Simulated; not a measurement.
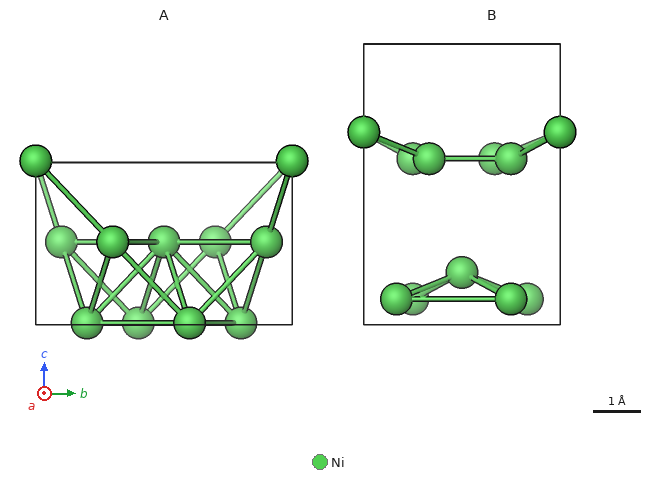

Two geometries of crystalline Ni (built on the random type) (coarse preliminary run), drawn at one scale. One is the start of a relaxation, the other its converged end. A ball-and-stick model of the conventional cell (2 times the calculation's cell), seen along the a axis. Lengths and directions refer to the drawn axes.

All numbers below come from DFT PBE, scalar-relativistic, plane waves, PAW. Settings: plane-wave cutoff 420 eV; k-point mesh 6 × 6 × 6; occupations gaussian; smearing width 0.1 eV; collinear spin; cell and atoms relaxed; force threshold 0.04 eV/Å; at most 70 steps.

Which of the two is the end point?

Structure A is the relaxed one. Case: random cell with space group I4 (No. 79). A Ni atom moves most relative to the cell: 1.14 Å along +c. The volume changes by −1.4 %, with a = b 4.250 → 5.552 Å (+30.6 %), c 6.077 → 3.511 Å (−42.2 %). Near-neighbour distances that change, for instance: Ni–Ni 5.779 → 2.483 Å, Ni–Ni 1.806 → 3.512 Å, Ni–Ni 3.534 → 2.483 Å, Ni–Ni 3.120 → 2.483 Å. New near contacts form: Ni–Ni (3.12 → 2.48 Å), Ni–Ni (3.53 → 2.48 Å), Ni–Ni (5.78 → 2.48 Å). Near contacts open: Ni–Ni (1.81 → 3.51 Å). Bond angles that change, for instance: Ni–Ni–Ni 144.0° → 90.0°, Ni–Ni–Ni 131.8° → 180.0°, Ni–Ni–Ni 87.0° → 120.0°. The space group (tolerance 0.01 Å) goes from I4 (No. 79) to Fm-3m (No. 225). Over 23 accepted moves (28 points after the start) the energy falls by 15.824 eV per cell of the calculation. The largest force component goes from 12 to under 0.0001 eV/Å. The pressure goes from 126.71 to 0.03 GPa. The line search rejected the trial steps at points 11, 19 of the run, counted from 0. At 3 points the geometry stayed and the basis and grid were re-selected for the new cell (energy shift of 0.681 eV per cell of the calculation at most each time). The program noted that the starting moments weren't kept. The run may lie on a higher electronic state than the lowest, so the end point isn't shown to be the ground-state structure. The run took about 11 core-minutes on a shared host.
